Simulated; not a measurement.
# Li3As: a single-point run

The task is a single-point run on Li3As. The structure is shown as the input types it. The cell is built on a prototype (BiF3 type) and needn't be the phase found in nature.

Computed with an electronic-structure code (density functional or hybrid calculation with the settings of its input, plane waves (as first typed), unless a step's input says otherwise).

## Step 1: The starting structure

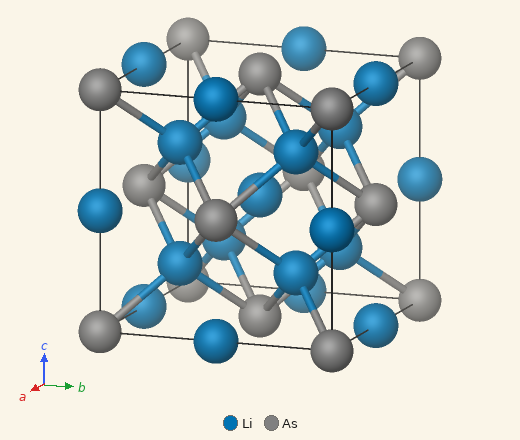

Start, viewed slightly off an axis; lithium blue, arsenic grey. Atoms on the faces are drawn again on the opposite ones. The cell drawn here is the conventional one, which holds 4 of the cells typed in the input.

Coordinates:

```xyz
4
Lattice="0.0000 3.0539 3.0539 3.0539 0.0000 3.0539 3.0539 3.0539 0.0000" Properties=species:S:1:pos:R:3 pbc="T T T"
Li    1.5269    1.5269    1.5269
Li    4.5808    4.5808    4.5808
Li    3.0539    3.0539    3.0539
As    0.0000    0.0000    0.0000
```

## Step 2: Input and run

Contents of input.yaml:

```yaml
crystal:
  lattice:
    - [0.0, 3.0538566282, 3.0538566282]
    - [3.0538566282, 0.0, 3.0538566282]
    - [3.0538566282, 3.0538566282, 0.0]
  atoms:
    - { symbol: Li, position: [0.25, 0.25, 0.25] }
    - { symbol: Li, position: [0.75, 0.75, 0.75] }
    - { symbol: Li, position: [0.5, 0.5, 0.5] }
    - { symbol: As, position: [0.0, 0.0, 0.0] }
kpoints:
  mp_grid: { grid: [6, 6, 6] }
hamiltonian:
  xc: pw91
scf:
  occupations: { method: fixed }
  n_extra_bands: 5
output:
  forces: true
  stress: true
  eigenvalues: true
```

The run is started by

```console
$ dft run input.yaml --threads 4 --pin off --max-ram 3686MiB --backend cpu --events-out ev --progress --plain --runs-dir out
```

**Question.** How will this run end, and is anything wrong with its input?

The program refused the input before any cycle. Its message: «line 14 column 7: hamiltonian.xc: unknown variant `pw91`, expected one of `lda`, `lda-pw`, `pw92`, `pbe`, `pbesol`, `rpbe`, `revpbe`, `blyp`, ...»

Look at the input: hamiltonian.xc is pw91. The functional or method isn't one that the program knows by that name.

What to do: set hamiltonian.xc to pbe. Any name on the list would pass the check; a listed functional of a like name need not be the same functional.

Run time: the run behind this (4 atoms in its input) lasted 0.01 s of wall time on 4 threads of Arm Neoverse V1. The host was shared with other jobs. The program was a development build.
